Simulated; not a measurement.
System: CoO, space group Pm-3m (No. 221) (cell built by us, not taken from a database).

Structure:
```xyz
4
Lattice="2.6613 0.0000 0.0000 0.0000 2.6613 0.0000 0.0000 0.0000 5.3225" Properties=species:S:1:pos:R:3 pbc="T T T"
Co    0.0000    2.6613    5.3225
O     1.3306    1.3306    1.3306
Co    0.0000    2.6613    2.6613
O     1.3306    1.3306    3.9919
```

Method: Heisenberg couplings about the collinear state by the magnetic force theorem, E = - sum over ordered pairs of J e_i.e_j with unit vectors, positive J parallel, temperatures for classical moments in the order of the favoured wave vector, atoms from 1; plane waves, PAW. Level: PBE+U, collinear spin. Hubbard U_eff: Co 3.32 eV. The state reached is antiferromagnetic.

- cell charge: 0 e
- exact exchange fraction: 0
- potentials: PAW default
- wave cutoff: 420 eV
- k mesh: 10x10x5
- k shift: none
- occupation rule: Fermi–Dirac
- occupation width: 0.05 eV
- coupling k mesh: 8x8x4

Predict the exchange couplings J of atom 1 (Co) to its nearest 7 shells of magnetic neighbours. The cases: 2.66 Å 1; 2.66 Å 2; 3.76 Å 1; 3.76 Å 2; 4.61 Å; 5.32 Å 1; 5.32 Å 2.

The nearest shell has J = 0.936 meV, which favours parallel moments; the mean-field ordering temperature is about 340 K. The least value, −5.391 meV, is that of 4.61 Å, and the largest, 0.936 meV, that of 2.66 Å 1.

| neighbour shell | exchange coupling J (meV) | number of such neighbours | partner atom |
| --- | --- | --- | --- |
| 2.66 Å 1 | 0.936 | 4 | 1 |
| 2.66 Å 2 | 0.550 | 2 | 3 |
| 3.76 Å 1 | −1.046 | 4 | 1 |
| 3.76 Å 2 | −0.879 | 8 | 3 |
| 4.61 Å | −5.391 | 8 | 3 |
| 5.32 Å 1 | −0.812 | 4 | 1 |
| 5.32 Å 2 | −0.771 | 2 | 1 |

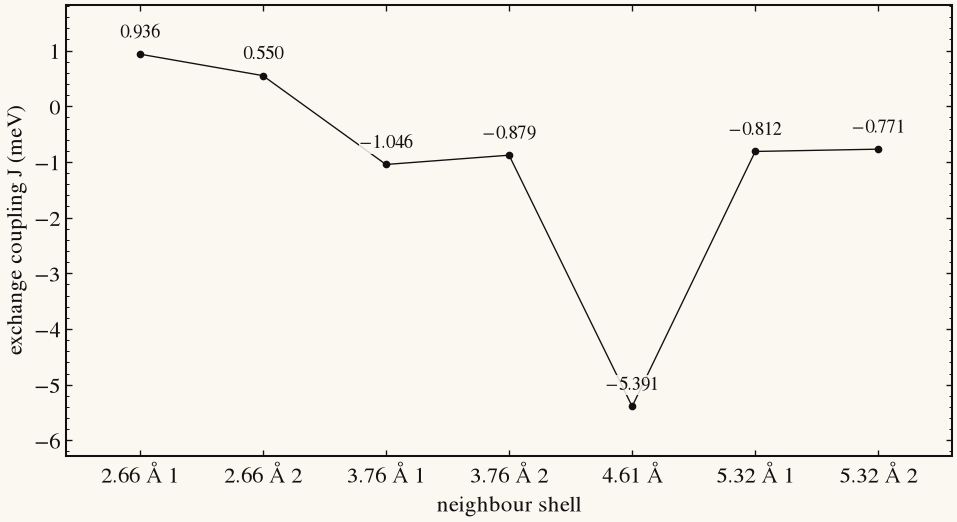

Note: the state may not be the lowest.

Run time: the run behind this (4 atoms in its input) took 47 s of wall time on one thread of AMD EPYC 9R45 (Zen 5), with a peak memory of 0.99 GiB. The command was `dft run input.yaml --threads 1 --pin off --max-ram 2560MiB --backend cpu --events-out ev --progress --plain --runs-dir out`. The host was shared with other jobs. The program was a development build.
